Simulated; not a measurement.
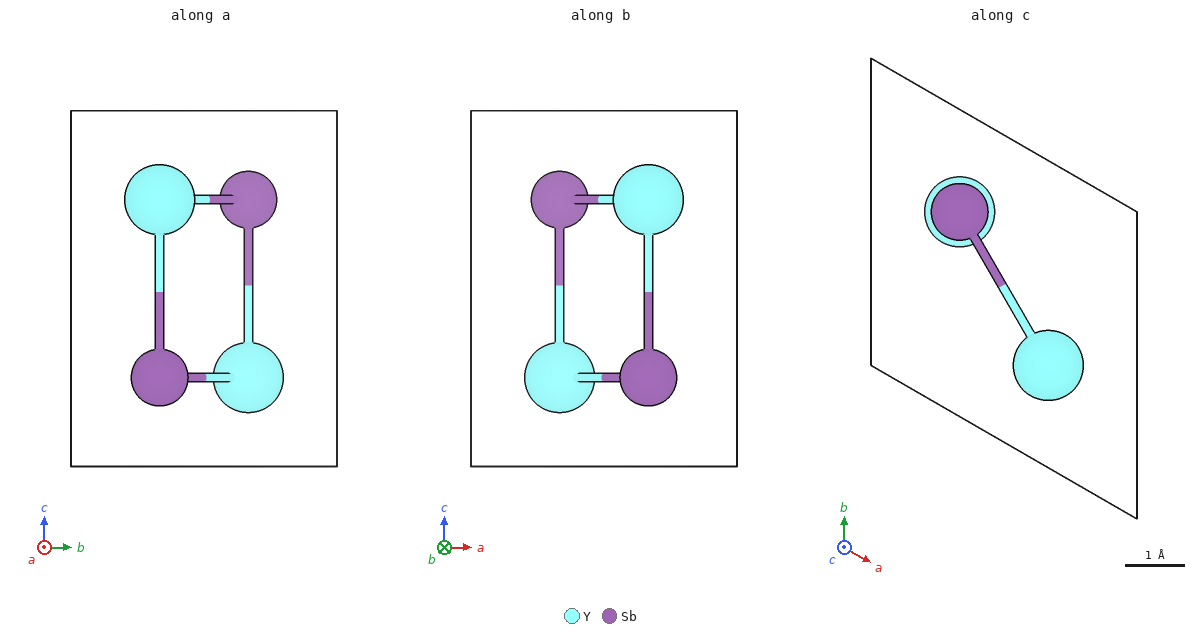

The image is a ball-and-stick drawing of a crystal, viewed along the a axis, along the b axis and along the c axis. Atoms at the boundary of the conventional unit cell (the box) are drawn once for each face, edge or corner they touch.

Lattice parameters: a = 5.2158 Å, b = 5.2158 Å, c = 6.0415 Å, α = 90.000°, β = 90.000°, γ = 120.000°.

**Write the structure as a CIF in P1 with every atom of the cell.**

```cif
data_structure
_symmetry_space_group_name_H-M 'P 1'
_symmetry_Int_Tables_number 1
_cell_length_a 5.2158
_cell_length_b 5.2158
_cell_length_c 6.0415
_cell_angle_alpha 90.000
_cell_angle_beta 90.000
_cell_angle_gamma 120.000
_cell_volume 142.33
loop_
_atom_site_label
_atom_site_type_symbol
_atom_site_fract_x
_atom_site_fract_y
_atom_site_fract_z
_atom_site_occupancy
Y1 Y 0.3333 0.6667 0.2500 1
Y2 Y 0.6667 0.3333 0.7500 1
Sb1 Sb 0.3333 0.6667 0.7500 1
Sb2 Sb 0.6667 0.3333 0.2500 1
```

The structure was taken from a structure type filled with these elements by a generator (whether the compound takes this form wasn't checked). Earlier steps of the study may have refined or changed the cell and positions. It was the input of a calculation with the program.

Run time: the PBEsol single point behind this (4 atoms in its input) took 24 s of wall time on 4 threads (processor not recorded). The program was a development build.
